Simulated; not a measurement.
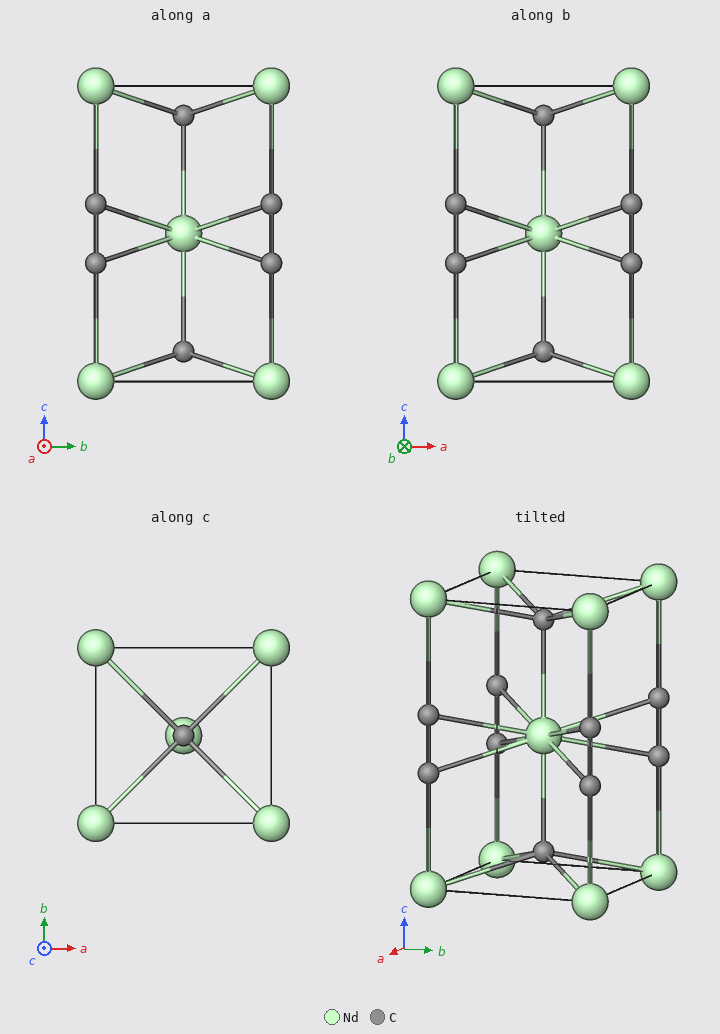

Figure: ball-and-stick view along the a axis, along the b axis, along the c axis and slightly off an axis. Atoms at the boundary of the conventional unit cell (the box) are drawn once for each face, edge or corner they touch.

Lattice parameters: a = 3.843 Å, b = 3.843 Å, c = 6.460 Å, α = 90.00°, β = 90.00°, γ = 90.00°.

> Reconstruct the structure as a table of Wyckoff sites, with free fractional coordinates to two decimals.

Space group I4/mmm (No. 139).
```csv
atom,site,x,y,z
Nd,2a,0.00,0.00,0.00
C,4e,0.50,0.50,0.10
```

Starting structure: a structure type filled with these elements by a generator (whether the compound takes this form wasn't checked). Earlier steps of the study, as a rule a relaxation of our own, may have changed the cell and positions, so they can lie some per cent off the listed ones. The program was used for an electronic-structure calculation on it.

The PBE phonon run behind this took 9 min of wall time on one thread of Arm Neoverse V2, with a peak memory of 1.9 GiB. The host was shared with other jobs. The program was a development build.
